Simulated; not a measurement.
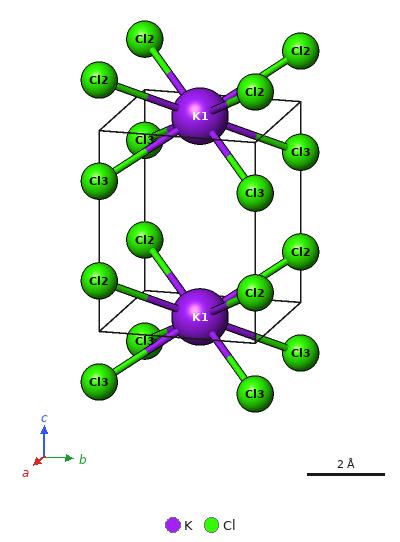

The structure as given in the input (ball-and-stick view of the cell of the calculation, seen slightly off an axis; bonded neighbours outside the cell are drawn too; atoms are numbered from 1 in the order of the input). An atom can appear more than once, as a periodic image.

# KCl2: a failed or faulty run and its cure

System: KCl2 (P4/mmm, 3 atoms in the cell).
Method of the first run: DFT, PBE, plane waves, PAW, no spin polarisation.

The structure was made by a generator, so it may or may not be a known phase. Some settings of this run were made unusual or wrong on purpose. Text and figures count atoms from 1; the logs count them from 0 in places.

## Input file, the first run
```yaml
crystal:
  lattice:
    - [4.2250898828, 0.0, 0.0]
    - [0.0, 4.2250898828, 0.0]
    - [0.0, 0.0, 5.4129398599]
  atoms:
    - { symbol: K, position: [0.5, 0.5, 0.0] }
    - { symbol: Cl, position: [0.0, 0.0, 0.2519663809] }
    - { symbol: Cl, position: [0.0, 0.0, 0.7480336191] }
basis:
  ecutwfc: 420
kpoints:
  mp_grid: { grid: [12, 12, 10] }
hamiltonian:
  xc: pbe
scf:
  occupations: { method: methfessel_paxton, width: 2.0 }
  max_iter: 50
output:
  forces: true
  eigenvalues: true
  stress: true
relax:
  adjacent_minimum: "off"
  f_tol: 0.01
  max_steps: 80
  cell: { stress_tol: 0.05 }
```

Command:
```bash
dft run input.yaml --threads 1 --pin off --max-ram 2560MiB --backend cpu --events-out ev --progress --plain --runs-dir out
```

Hardware: 1 thread of Intel Xeon @ 2.70GHz, 189 GiB of memory available, shared host.

## Output, shortened to warnings, some set-up lines, iterations and results (the first run)
```
Basis set: ecut = 420 eV, 1863 PW (Γ), exchange–correlation on 60×60×80 points (8 copies of the dense FFT grid, shifted against one another)
Symmetry: 16 space group operations
k-points: 168 of 1440
Initial density: superposition of atomic densities (neutral atoms: chi_scale 0, normalization atom), corrected by the library's trained network
[...]
SCF iter   1: F=—  HF=-3700.186173 eV  |F-HF|=—  |Δ(HF+E_count)|=         —  Δρ=2.49e-3  dr2=3.88e-3  ethr=1.77e-3  ⟨swp⟩=6.6  Hψ=20035  notcnv=0
SCF iter   2: F=—  HF=-3700.186044 eV  |F-HF|=—  |Δ(HF+E_count)|=   1.29e-4  S|Δr|=    0.00e0  Δρ=1.21e-3  dr2=1.53e-3  ethr=1.69e-5  ⟨swp⟩=2.0  Hψ=7007  notcnv=0
SCF iter   3: F=—  HF=-3700.185585 eV  |F-HF|=—  |Δ(HF+E_count)|=   4.59e-4  S|Δr|=    0.00e0  Δρ=3.08e-4  dr2=1.36e-4  ethr=6.67e-6  ⟨swp⟩=2.0  Hψ=4894  notcnv=0
SCF iter   4: F=—  HF=-3700.185552 eV  |F-HF|=—  |Δ(HF+E_count)|=   3.37e-5  S|Δr|=    0.00e0  Δρ=4.41e-5  dr2=1.54e-6  ethr=5.90e-7  ⟨swp⟩=2.0  Hψ=4843  notcnv=0
SCF iter   5: F=—  HF=-3700.185550 eV  |F-HF|=—  |Δ(HF+E_count)|=   1.30e-6  S|Δr|=    0.00e0  Δρ=7.89e-6  dr2=4.61e-8  ethr=4.35e-10  ⟨swp⟩=4.5  Hψ=19178  notcnv=0
[... 34 lines ...]
SCF iter   3: F=—  HF=-3700.213955 eV  |F-HF|=—  |Δ(HF+E_count)|=   7.56e-8  S|Δr|=    0.00e0  Δρ=2.06e-6  dr2=5.11e-9  ethr=8.38e-10  ⟨swp⟩=2.0  Hψ=4815  notcnv=0
SCF iter   4: F=—  HF=-3700.213955 eV  |F-HF|=—  |Δ(HF+E_count)|=  4.06e-10  S|Δr|=    0.00e0  Δρ=4.77e-7  dr2=1.74e-10  ethr=2.22e-11  ⟨swp⟩=2.9  Hψ=6445  notcnv=0
SCF iter   5: F=-3700.213955 eV  HF=-3700.213955 eV  |F-HF|=1.64e-11  |Δ(HF+E_count)|=  5.91e-12  S|Δr|=    0.00e0  Δρ=6.50e-8  dr2=1.75e-12  ethr=1.00e-12  ⟨swp⟩=5.0  …
SCF 6 converged in 5 iterations: F = -3700.213955 eV  dr2 = 1.75e-12
relax step   6: F+E_penalty+E_count = -3700.21395486 eV  Δ(F+E_penalty+E_count) = +1.932e-5 eV  max|allowed force component| = 2.634e-3 eV/Å  Δτ_max = 0.0000 Å  P = -0.008 …
basis re-selected at this cell: Δ(F+E_penalty+E_count) = +1.932e-5 eV, ΔP = +0.000 GPa vs the last step (what re-selecting the basis moved, of the pressure what is left beyond the Pulay correction that the steps carried, after the strain that the cell walked since its last selection, with what the …
SCF converged after 5 iterations
Stability not checked: this state was not tested for a lower state beside it, because cold or Methfessel-Paxton smearing, or corrected tetrahedra, fill the levels in a way that the test cannot read (fill_not_monotonic; see scf.lower_state_search)
Free energy (F): -3700.213955 eV
Harris-Foulkes:  -3700.213955 eV  (|F-HF|=1.64e-11)
Internal energy: -3700.816429 eV  (E = F + TS)
E sigma→0 (E₀):  -3700.364573 eV
Entropy (-TS):   0.602474 eV (200.825 meV/atom)
Fermi energy:    2.065271 eV
Step filling:    the computed levels leave a gap of 0.8683 eV = 0.4 smearing widths at the electron count; against every level under it full and every level over it empty, smearing changes F+E_penalty+E_count by +299.943 meV and its σ→0 estimate by +149.325 meV
--- Per-component energies (eV) ---
  E_band       = -170.852318
  E_kinetic    = 574.610825
  E_local      = -1179.358851  (includes V_loc(G=0)·N_el)
  E_nonlocal   = 69.657057
  E_hartree    = 397.394934
  E_xc         = -349.327546
  E_vxc        = -408.736528  (∫ρ·V_xc dr)
  E_paw        = -2099.726844  (= ΣΔE_a)
  E_vpaw       = -21.814856  (= ΣTr[D̂ρ^β])
  E_aug_tail   = 0.000181  (compensation charges beyond the density's cutoff)
  E_ewald      = -1114.066185
  E_smearing   = 0.602474  (= −TS)
  E_closure    = -0.000000  (closes the sum)
  Σ components = -3700.213955   (vs F -3700.213955, Δ=0.00e0)
--- Forces (eV/Å), atoms counted from 1 ---
  atom   1  K     -0.00000000     0.00000000     0.00000000
  atom   2  Cl    -0.00000000     0.00000000     0.00263390
  atom   3  Cl     0.00000000    -0.00000000    -0.00263390
  max |Σ_I F_I| component: 8.67e-19 eV/Å
--- Stress (GPa, compression-positive) ---
       -0.003877      -0.000000       0.000000
       -0.000000      -0.003877       0.000000
[...]
```

### What went wrong, and how is the input to be mended?

A setting was made wrong on purpose: a smearing of electronvolts (`scf.occupations`). So wide a smearing fills empty bands and washes out gaps and moments. The program still converged; that alone doesn't make its numbers results for the intended system.

A run of the same system that converges differs from this input as follows (lines with − go, lines with + come):
```diff
-  occupations: { method: methfessel_paxton, width: 2.0 }
-  max_iter: 50
+  occupations: { method: gaussian, width: 0.1 }
```

## Output, shortened to warnings, some set-up lines, iterations and results (the second run)
```
Basis set: ecut = 420 eV, 1863 PW (Γ), exchange–correlation on 60×60×80 points (8 copies of the dense FFT grid, shifted against one another)
Symmetry: 16 space group operations
k-points: 168 of 1440
Initial density: superposition of atomic densities (neutral atoms: chi_scale 0, normalization atom), corrected by the library's trained network
[...]
SCF iter   1: F=—  HF=-3700.524750 eV  |F-HF|=—  |Δ(HF+E_count)|=         —  Δρ=2.43e-3  dr2=4.25e-3  ethr=1.77e-3  ⟨swp⟩=6.9  Hψ=15492  notcnv=0
SCF iter   2: F=—  HF=-3700.523460 eV  |F-HF|=—  |Δ(HF+E_count)|=   1.29e-3  Δρ=1.15e-3  dr2=1.00e-3  ethr=1.85e-5  ⟨swp⟩=2.3  Hψ=5733  notcnv=0  defer=1
SCF iter   3: F=—  HF=-3700.523346 eV  |F-HF|=—  |Δ(HF+E_count)|=   1.14e-4  Δρ=1.52e-4  dr2=3.56e-5  ethr=4.36e-6  ⟨swp⟩=2.0  Hψ=4135  notcnv=0  defer=1
SCF iter   4: F=—  HF=-3700.523362 eV  |F-HF|=—  |Δ(HF+E_count)|=   1.60e-5  Δρ=6.12e-5  dr2=4.09e-6  ethr=1.55e-7  ⟨swp⟩=2.0  Hψ=3556  notcnv=0  defer=1
SCF iter   5: F=-3700.523368 eV  HF=-3700.523368 eV  |F-HF|=5.09e-9  |Δ(HF+E_count)|=   5.49e-6  Δρ=1.05e-5  dr2=7.84e-8  ethr=1.78e-8  ⟨swp⟩=2.7  Hψ=4508  notcnv=0  defer=1
[... 17 lines ...]
SCF iter   3: F=—  HF=-3700.529299 eV  |F-HF|=—  |Δ(HF+E_count)|=   3.15e-7  Δρ=1.18e-6  dr2=2.44e-9  ethr=8.03e-11  ⟨swp⟩=2.5  Hψ=3708  notcnv=0
SCF iter   4: F=—  HF=-3700.529299 eV  |F-HF|=—  |Δ(HF+E_count)|=   4.33e-9  Δρ=2.87e-7  dr2=4.09e-11  ethr=1.06e-11  ⟨swp⟩=2.3  Hψ=4215  notcnv=0
SCF iter   5: F=-3700.529299 eV  HF=-3700.529299 eV  |F-HF|=2.73e-12  |Δ(HF+E_count)|=   1.55e-9  Δρ=3.64e-8  dr2=2.29e-12  ethr=1.00e-12  ⟨swp⟩=5.9  Hψ=12746  notcnv=0
SCF 4 converged in 5 iterations: F = -3700.529299 eV  dr2 = 2.29e-12
relax step   4: F+E_penalty+E_count = -3700.52929884 eV  Δ(F+E_penalty+E_count) = +7.587e-6 eV  max|allowed force component| = 3.051e-3 eV/Å  Δτ_max = 0.0000 Å  P = -0.000 …
basis re-selected at this cell: Δ(F+E_penalty+E_count) = +7.587e-6 eV, ΔP = -0.000 GPa vs the last step (what re-selecting the basis moved, of the pressure what is left beyond the Pulay correction that the steps carried, after the strain that the cell walked since its last selection, with what the …
SCF converged after 5 iterations
Free energy (F): -3700.529299 eV
Harris-Foulkes:  -3700.529299 eV  (|F-HF|=2.73e-12)
Internal energy: -3700.529299 eV  (E = F + TS)
E sigma→0 (E₀):  -3700.529299 eV
Fermi energy:    1.990912 eV
--- Per-component energies (eV) ---
  E_band       = -174.162434
  E_kinetic    = 574.399010
  E_local      = -1192.325826  (includes V_loc(G=0)·N_el)
  E_nonlocal   = 69.658045
  E_hartree    = 402.119978
  E_xc         = -349.027646
  E_vxc        = -408.319049  (∫ρ·V_xc dr)
  E_paw        = -2099.729452  (= ΣΔE_a)
  E_vpaw       = -21.814730  (= ΣTr[D̂ρ^β])
  E_aug_tail   = 0.000180  (compensation charges beyond the density's cutoff)
  E_ewald      = -1105.623588
  E_smearing   = -0.000000  (= −TS)
  E_closure    = 0.000000  (closes the sum)
  Σ components = -3700.529299   (vs F -3700.529299, Δ=0.00e0)
--- Forces (eV/Å), atoms counted from 1 ---
  atom   1  K      0.00000000    -0.00000000     0.00000000
  atom   2  Cl     0.00000000     0.00000000    -0.00305070
  atom   3  Cl    -0.00000000    -0.00000000     0.00305070
  max |Σ_I F_I| component: 8.67e-19 eV/Å
--- Stress (GPa, compression-positive) ---
       -0.016001      -0.000000      -0.000000
       -0.000000      -0.016001       0.000000
       -0.000000       0.000000       0.030522
  P = ⅓ Tr σ = -0.0005 GPa (-0.005 kbar)
--- Relaxed structure (3 steps of the walk, 3 accepted, 1 SCFs on fresh bases) ---
  F+E_penalty+E_count = -3700.52929884 eV   max|allowed force component| = 3.051e-3 eV/Å   (the final SCF, on the basis selected at the relaxed cell)
  cell:  # Å, volume = 95.3601 Å³
    - [4.230321595195426, -2.7153188685044092e-34, -1.5959425186311628e-33]
    - [-2.7153188685044092e-34, 4.230321595195426, -1.4075326379594285e-33]
    - [-2.044628898517742e-33, -1.8032490979982865e-33, 5.328684476052086]
  atoms:
[...]
```

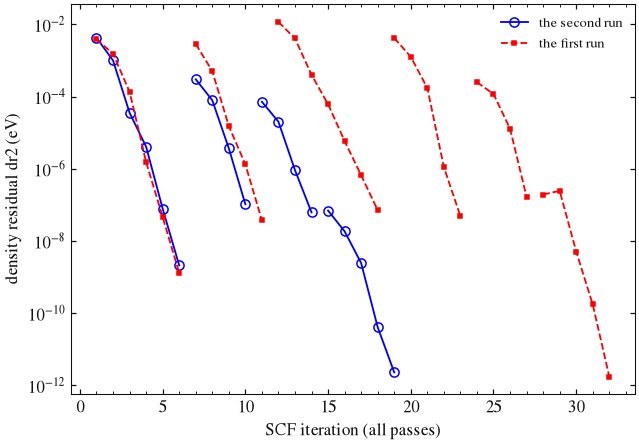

Convergence of the two runs: density residual dr2 against the SCF iteration. A break in a curve parts two SCF passes. The second run takes 19 iterations in all, and the first run takes 32.

## The two runs side by side

| quantity | the first run | the second run |
| --- | --- | --- |
| outcome | converged | converged |
| free energy per atom (eV) | −1233.4047 | −1233.5098 |
| energy per atom, smearing taken to zero (eV) | −1233.4549 | −1233.5098 |
| gap on the mesh (eV) | 0.00 | 0.00 |
| pressure (GPa) | −0.01 | 0.00 |
| volume per atom (Å³) | 31.08 | 31.79 |
| largest force (eV/Å) | 0.003 | 0.003 |
| SCF iterations | 32 | 19 |
| irreducible k-points | 168 | 168 |
| wall time (shared host) | 96 s | 66 s |

The total energy of the second run is 54.9 meV per atom lower, which comes with the changed settings and measures no stability. The volume per atom goes from 31.08 to 31.79 Å³. The SCF takes 19 iterations over all geometry steps against 32. On the same kind of shared host the second run took about 0.69 times as long.

Notes on the second run: The cell holds an odd number of electrons but the run has no spin polarisation.
